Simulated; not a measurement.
## Run report: Zn₅CdTe₆, band-structure calculation (part 1 of 2)

System: Zn₅CdTe₆ (12 atoms in the cell).
Method: DFT PBE, scalar-relativistic, plane waves, PAW, no spin polarisation.

The structure was made by a generator, so it may or may not be a known phase. Figures and captions count atoms from 1; the log counts them from 0 in places.

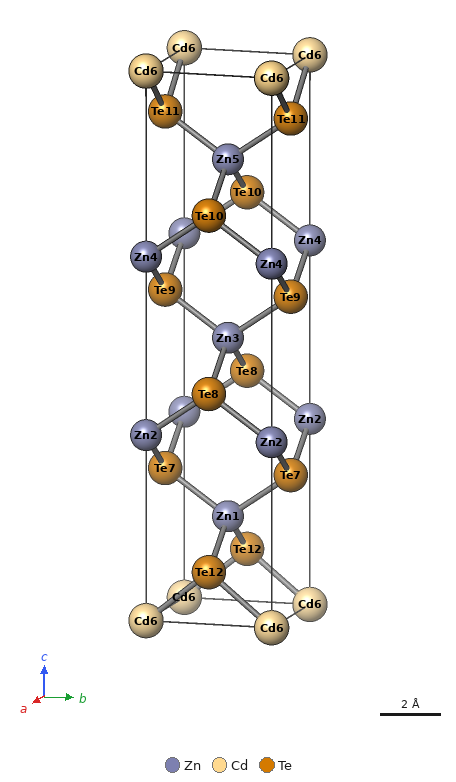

Fig. 1: The input geometry (ball-and-stick view of the cell of the calculation, seen slightly off an axis; atoms are numbered from 1 in the order of the input). An atom can appear more than once, as a periodic image. Near neighbours in the periodic cell (some may lie outside the picture): Zn has 4 Te at 2.68 Å; Cd has 4 Te at 2.84 Å; Te has 4 Zn at 2.68 Å; Te has 2 Cd at 2.84 Å and 2 Zn at 2.68 Å.

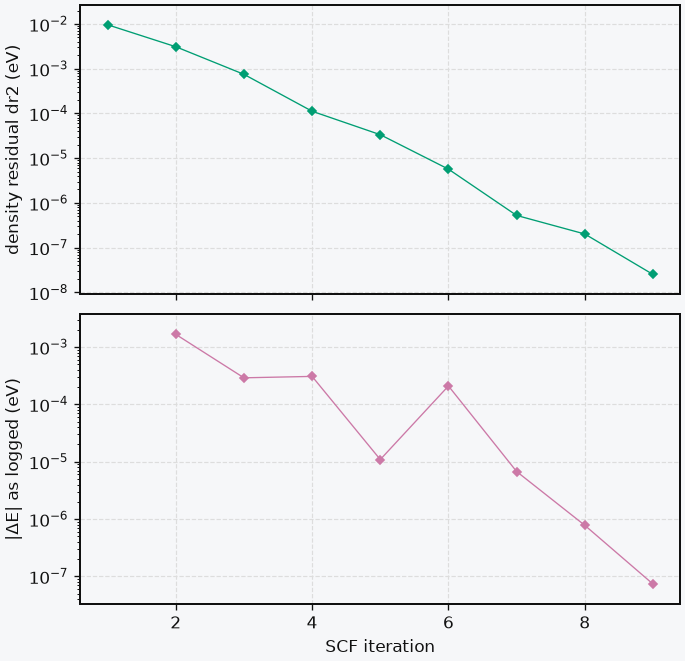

Fig. 2: Convergence of the self-consistent field: density residual dr2 and size of the energy change against the SCF iteration. The residual falls at every step.

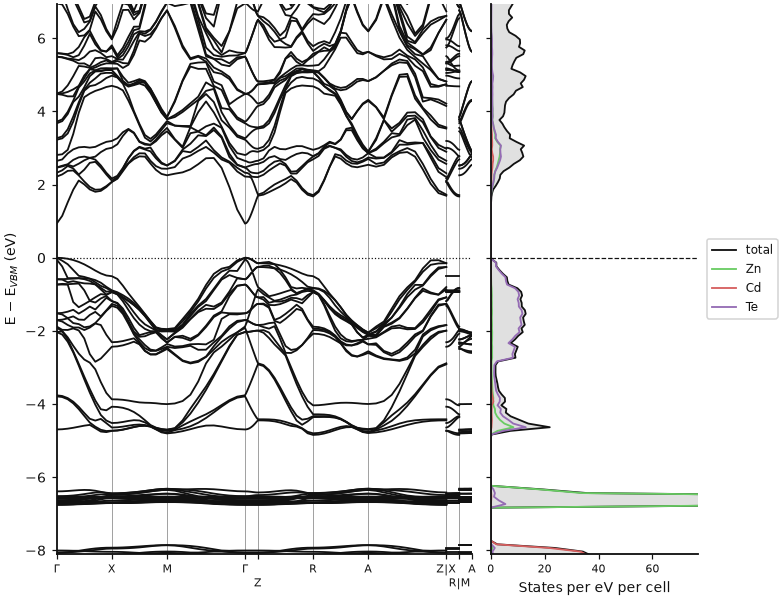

Fig. 3: Band structure along Γ–X–M–Γ–Z–R–A–Z|X–R|M–A and density of states (projected on Löwdin-orthogonalised atomic shells), with energies from the valence-band top. There is a gap of 0.93 eV on this path, direct, at Γ.

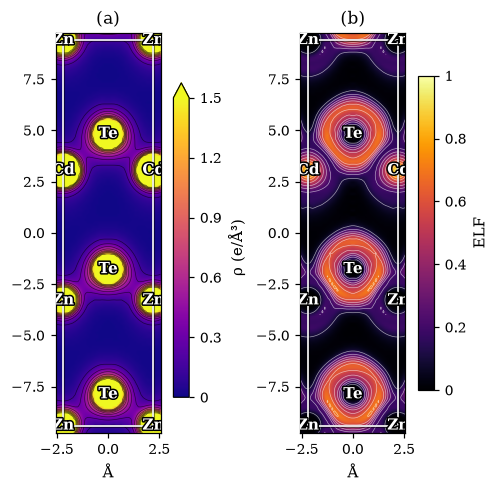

Fig. 4: (a) valence electron density; (b) ELF on the (100) plane of the conventional cell. Zn–Te (2.68 Å): ρ at the midpoint is about 0.39 e/Å³, with its minimum of 0.35 e/Å³ about 1.2 Å from Zn; the ELF is about 0.65 at the midpoint. Cd–Te (2.84 Å): ρ at the midpoint is about 0.34 e/Å³; the ELF is about 0.50 at the midpoint. Away from the nuclei the density in this plane falls to 0.007 e/Å³ at its lowest. The strong features right at Cd lie inside the PAW spheres (semicore, d or f shells) and say nothing about bonding. The fields are those of the smooth PAW valence density.

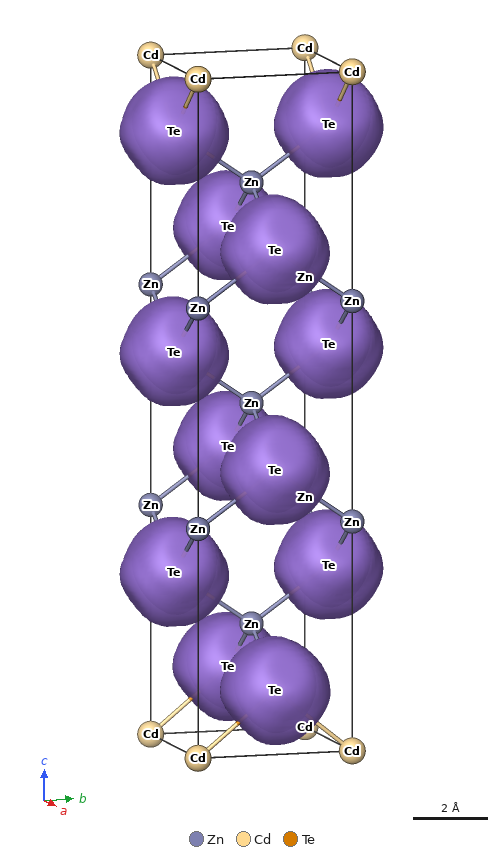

Fig. 5: Isosurface of the electron localisation function at 0.6 (purple), seen slightly off an axis. Only the valence region is drawn (cores and ρ < 0.01 e/Å³ removed). Sticks mark near contacts. The outline is the cell set on symmetry axes. Along the contacts the grid gives the following. Zn–Te (2.68 Å): the ELF is about 0.65 at the midpoint. Cd–Te (2.84 Å): the ELF is about 0.50 at the midpoint.

The input and output of the run follow.

The input:
```yaml
crystal:
  lattice:
    - [4.4148632, 0.0, 0.0]
    - [0.0, 4.4148632, 0.0]
    - [0.0, 0.0, 18.809343]
  atoms:
    - { symbol: Zn, position: [0.5, 0.5, 0.175264] }
    - { symbol: Zn, position: [0.0, 0.0, 0.337637] }
    - { symbol: Zn, position: [0.5, 0.5, 0.5] }
    - { symbol: Zn, position: [0.0, 0.0, 0.662363] }
    - { symbol: Zn, position: [0.5, 0.5, 0.824736] }
    - { symbol: Cd, position: [0.0, 0.0, 0.0] }
    - { symbol: Te, position: [0.5, 0.0, 0.25648] }
    - { symbol: Te, position: [0.0, 0.5, 0.418818] }
    - { symbol: Te, position: [0.5, 0.0, 0.581182] }
    - { symbol: Te, position: [0.0, 0.5, 0.74352] }
    - { symbol: Te, position: [0.5, 0.0, 0.905391] }
    - { symbol: Te, position: [0.0, 0.5, 0.094609] }
basis:
  ecutwfc: 420
kpoints:
  mp_grid: { grid: [6, 6, 2] }
  band_path:
    path:
      - [[0.0, 0.0, 0.0], [0.0, 0.5, 0.0], [0.5, 0.5, 0.0], [0.0, 0.0, 0.0], [0.0, 0.0, 0.5], [0.0, 0.5, 0.5], [0.5, 0.5, 0.5], [0.0, 0.0, 0.5]]
      - [[0.0, 0.5, 0.0], [0.0, 0.5, 0.5]]
      - [[0.5, 0.5, 0.0], [0.5, 0.5, 0.5]]
    npoints: 10
hamiltonian:
  xc: pbe
scf:
  occupations: { method: gaussian, width: 0.02 }
  n_extra_bands: 30
output:
  forces: true
  stress: true
  eigenvalues: true
  populations: true
  dos: { projected: true, de: 0.02, nscf_kmesh: { grid: [9, 9, 3] } }
  bader: false
  write_density: true
  write_potential: true
  elf: true
  volumetric_format: npy
```

Launch command:
```bash
dft run input.yaml --threads 4 --pin off --max-ram 8192MiB --backend cpu --events-out ev --progress --plain --runs-dir out
```

What the program printed:
```
scf.n_extra_bands = 30 over 88 filled bands (N_el = 176.0): the run solves 118 bands
Engine: dft, x86_64-unknown-linux-gnu
Pseudopotentials: kind: paw
Pseudopotential: Zn, paw, valence charge 12, recommended cutoff 420 eV (normal), Zn.paw
Pseudopotential: Cd, paw, valence charge 20, recommended cutoff 420 eV (normal), Cd.paw
Pseudopotential: Te, paw, valence charge 16, recommended cutoff 420 eV (normal), Te.paw
Functional definition: PBE
  parameter kappa = 0.804
  parameter beta = 0.06672455060314922
  exchange = pbe_x(kappa = kappa, mu = beta*pi^2/3)
  correlation = pbe_c(beta = beta)
Crystal: 12 atoms, lattice volume = 366.613 Å³
Basis set: ecut = 420 eV, 7239 PW (Γ), exchange–correlation on 60×60×256 points (8 copies of the dense FFT grid, shifted against one another)
Bands: 118, of which v1, the nominal top of the filled ones, is band 88 counted from 1 (87 counted from 0)
Symmetry: 8 space group operations
Space group: P-4m2 (ITA 115), of the structure as read, at distance tolerance 7.2e-5 Å
k-points: 20 of 72
Non-local potential: Zn, projectors of the file, l = 0: 2, l = 1: 2, l = 2: 3, l = 3: 1
Non-local potential: Cd, projectors of the file, l = 0: 3, l = 1: 2, l = 2: 2, l = 3: 1
Non-local potential: Te, projectors of the file, l = 0: 2, l = 1: 2, l = 2: 2, l = 3: 2
PAW form: soft (Blöchl's): semilocal exchange-correlation on the pseudo side does not see the compensation charge
PAW one-centre angular grid: Zn, 590 points (default); XC on 64 Gauss nodes
PAW one-centre angular grid: Cd, 590 points (default); XC on 64 Gauss nodes
PAW one-centre angular grid: Te, 590 points (default); XC on 64 Gauss nodes
Initial density: superposition of atomic densities (neutral atoms: chi_scale 0, normalization atom), corrected by the library's trained network
Initial wavefunctions: pseudopotential atomic-orbital guess
Functional: x = pbe(κ = 0.804, μ = 0.2195149727645171), c = pbe(β = 0.06672455060314922)
SCF iter   1: F=—  HF=-66734.883283 eV  |F-HF|=—  |Δ(HF+E_count)|=         —  Δρ=1.09e-3  dr2=9.61e-3  ethr=1.77e-3  ⟨swp⟩=6.8  Hψ=9887  notcnv=0  defer=210
preconditioner: auto → Resta (q_TF=auto, 2.414 Å⁻¹)  ε∞=4.0  [insulator: Δε(μ)=0.923 eV  Ē_g=11.552 eV  σ=0.020 eV  W_gap=1.00  n_scr=86 (ndim 8)  ℏωp=20.2 eV  f_vac=0.133  D(μ)=0.00/eV (n_scr^D=0)  ε∞_Penn≈4.0]
SCF iter   2: F=—  HF=-66734.881618 eV  |F-HF|=—  |Δ(HF+E_count)|=   1.66e-3  Δρ=6.89e-4  dr2=3.10e-3  ethr=5.46e-6  ⟨swp⟩=2.1  Hψ=3922  notcnv=0  defer=467
SCF iter   3: F=—  HF=-66734.881908 eV  |F-HF|=—  |Δ(HF+E_count)|=   2.90e-4  Δρ=5.64e-4  dr2=7.49e-4  ethr=1.76e-6  ⟨swp⟩=2.0  Hψ=3070  notcnv=0  defer=467
SCF iter   4: F=—  HF=-66734.881601 eV  |F-HF|=—  |Δ(HF+E_count)|=   3.07e-4  Δρ=1.30e-4  dr2=1.12e-4  ethr=4.25e-7  ⟨swp⟩=2.0  Hψ=2748  notcnv=0  defer=467
SCF iter   5: F=—  HF=-66734.881612 eV  |F-HF|=—  |Δ(HF+E_count)|=   1.09e-5  Δρ=7.71e-5  dr2=3.35e-5  ethr=6.34e-8  ⟨swp⟩=2.0  Hψ=2917  notcnv=0  defer=467
SCF iter   6: F=—  HF=-66734.881403 eV  |F-HF|=—  |Δ(HF+E_count)|=   2.09e-4  Δρ=3.19e-5  dr2=5.69e-6  ethr=1.91e-8  ⟨swp⟩=2.0  Hψ=2964  notcnv=0  defer=467
SCF iter   7: F=—  HF=-66734.881409 eV  |F-HF|=—  |Δ(HF+E_count)|=   6.74e-6  Δρ=1.28e-5  dr2=5.25e-7  ethr=3.23e-9  ⟨swp⟩=2.0  Hψ=3624  notcnv=0  defer=467
SCF iter   8: F=—  HF=-66734.881410 eV  |F-HF|=—  |Δ(HF+E_count)|=   7.77e-7  Δρ=8.51e-6  dr2=2.02e-7  ethr=2.98e-10  ⟨swp⟩=2.0  Hψ=2964  notcnv=0  defer=467
SCF iter   9: F=-66734.881410 eV  HF=-66734.881410 eV  |F-HF|=2.38e-8  |Δ(HF+E_count)|=   7.36e-8  Δρ=2.48e-6  dr2=2.52e-8  ethr=5.68e-11  ⟨swp⟩=18.2  Hψ=20309  notcnv=0
SCF 1 converged in 9 iterations: F = -66734.881410 eV  dr2 = 2.52e-8
  greatest PAW one-centre occupation: 1.000 electrons in one spin orbital (limit 2), on the Cd atom at site 5 (counted from 0), in its partial waves of l = 0
NSCF: frozen V_eff on 93 k-points
NSCF: frozen V_eff on 30 k-points
SCF converged after 9 iterations
Free energy (F): -66734.881410 eV
Harris-Foulkes:  -66734.881410 eV  (|F-HF|=2.38e-8)
Internal energy: -66734.881410 eV  (E = F + TS)
E sigma→0 (E₀):  -66734.881410 eV
Fermi energy:    7.030714 eV
--- Per-component energies (eV) ---
  E_band       = -2219.377392
  E_kinetic    = 2239.168767
  E_local      = -22500.628172  (includes V_loc(G=0)·N_el)
  E_nonlocal   = 1242.102270
  E_hartree    = 11355.483782
  E_xc         = -1604.610141
  E_vxc        = -1101.110923  (∫ρ·V_xc dr)
  E_paw        = -41199.688722  (= ΣΔE_a)
  E_vpaw       = -4809.880558  (= ΣTr[D̂ρ^β])
  E_aug_tail   = -0.002935  (compensation charges beyond the density's cutoff)
  E_ewald      = -16266.706259
  E_smearing   = -0.000000  (= −TS)
  E_closure    = -0.000000  (closes the sum)
  Σ components = -66734.881410   (vs F -66734.881410, Δ=0.00e0)
```

The PBE single point behind this (12 atoms in its input) took 64 s of wall time on 4 threads of Intel Xeon 6975P-C (Granite Rapids), with a peak memory of 2.8 GiB. The host was shared, and the program was a development build.
